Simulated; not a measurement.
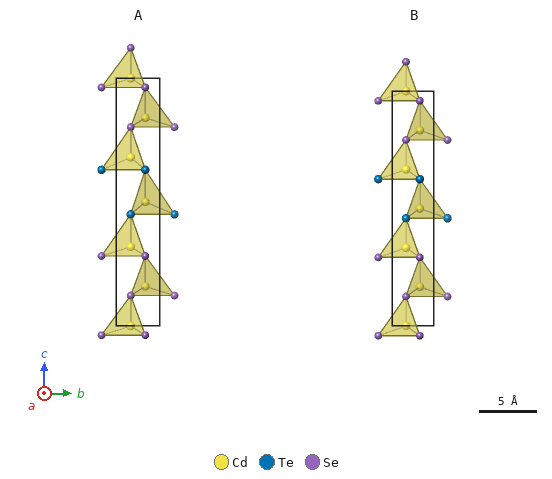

Two geometries of crystalline Cd3TeSe2 (a generated structure, set up in P3m1) (coarse preliminary run), drawn at one scale. One is the start of a relaxation, the other its converged end. The picture is a polyhedral view of the cell of the calculation, seen along the a axis.

Computed with DFT PBE, scalar-relativistic, plane waves, PAW. Settings: plane-wave cutoff 420 eV; k-point mesh 6 × 6 × 1; occupations gaussian; smearing width 0.1 eV; no spin polarisation; cell and atoms relaxed; force threshold 0.04 eV/Å; at most 70 steps.

### Which one is relaxed?

Structure A is the relaxed one. After 3 accepted moves (4 points after the start) the energy has fallen by 1.825 eV per cell of the calculation. The largest force component goes from 1.1 to 0.029 eV/Å. Pressure: 9.99 GPa at the start and 0.05 GPa at the end. The SCF was repeated once at an unchanged geometry on a basis and grid sized afresh for the cell, which shifted the energy by 8.7 meV per cell of the calculation at most. The atom that moves furthest relative to the cell is a Cd atom (0.31 Å along +c). By element the largest moves are Cd 0.31 Å, Se 0.24 Å, Te 0.18 Å. The volume changes by +17.1 %, with a = b 4.253 → 4.480 Å (+5.3 %), c 20.822 → 21.967 Å (+5.5 %). Some distances before and after: Cd–Te 2.603 → 2.866 Å, Cd–Te 2.603 → 2.846 Å, Cd–Te 2.604 → 2.814 Å, Cd–Se 2.604 → 2.713 Å. Bond angles that change, for instance: Te–Cd–Te 109.5° → 105.5°, Cd–Te–Cd 109.5° → 105.5°, Cd–Te–Cd 109.5° → 113.2°. The space group stays P3m1 (No. 156). The run took 83 s on 1 thread of Intel(R) Xeon(R) 6975P-C (Granite Rapids), with other jobs on the host, peak memory 0.82 GiB.
